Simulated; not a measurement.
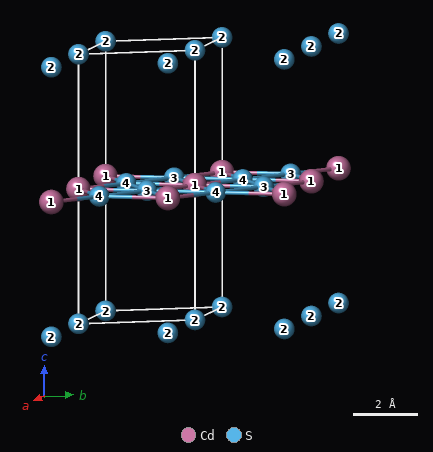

This is the input geometry for a relaxation of solid CdS3 (a generated structure, set up in P6/mmm) (coarse preliminary run). Style: ball-and-stick. Shown: the cell of the calculation, repeated 2 × 2 × 1 with one cell outlined, slightly off an axis.

Computed with DFT PBE, scalar-relativistic, plane waves, PAW.

Input file:
```yaml
crystal:
  lattice:
    - [3.8495756, 0.0, 0.0]
    - [-1.9247878, 3.33383027, 0.0]
    - [0.0, 0.0, 8.56458206]
  atoms:
    - { symbol: Cd, position: [0.0, 0.0, 0.5] }
    - { symbol: S, position: [0.0, 0.0, 0.0] }
    - { symbol: S, position: [0.33333333, 0.66666667, 0.5] }
    - { symbol: S, position: [0.66666667, 0.33333333, 0.5] }
basis:
  ecutwfc: 420
kpoints:
  mp_grid: { grid: [6, 6, 2] }
hamiltonian:
  xc: pbe
scf:
  occupations: { method: gaussian, width: 0.1 }
  lower_state_search: "off"
output:
  forces: true
  stress: true
  eigenvalues: true
relax:
  adjacent_minimum: "off"
  f_tol: 0.04
  max_steps: 70
  cell: { stress_tol: 0.4 }
```

Run as
```bash
dft run input.yaml --threads 1 --pin off --max-ram 2560MiB --backend cpu --events-out ev --progress --plain --runs-dir out
```

> Where does the relaxation end?

The atoms keep their places relative to the cell (all moves are under 0.005 Å). The drawn cell changes as follows: a = b 3.850 → 4.777 Å (+24.1 %), c 8.565 → 4.958 Å (−42.1 %); the volume changes by −10.9 %. Near-neighbour distances that change, for instance: Cd1–S2 4.282 → 2.479 Å, S3–S4 2.223 → 2.758 Å, Cd1–S3 2.223 → 2.758 Å. New near contacts form: Cd1–S2 (4.28 → 2.48 Å). The space group stays P6/mmm (No. 191). Over 14 accepted moves (16 points after the start) the energy falls by 7.591 eV per cell of the calculation. All forces vanish by symmetry, so only the cell relaxes. The pressure goes from 36.21 to 0.02 GPa. The SCF was repeated twice at an unchanged geometry on a basis and grid sized afresh for the cell, which shifted the energy by 86.7 meV per cell of the calculation at most. Cost: 71 s on 1 thread of Arm Neoverse N1, with other jobs on the host, peak memory 0.38 GiB.

Final geometry:

```
CELL_PARAMETERS angstrom
4.77711 0.00000 0.00000
-2.38856 4.13710 0.00000
0.00000 0.00000 4.95755
ATOMIC_POSITIONS crystal
Cd 0.00000 0.00000 0.50000
S 0.00000 0.00000 0.00000
S 0.33333 0.66667 0.50000
S 0.66667 0.33333 0.50000
```

The end point in the same view:

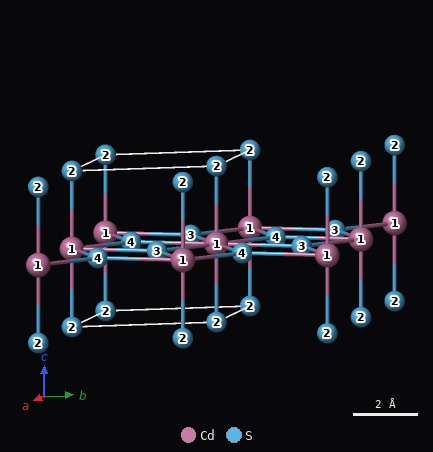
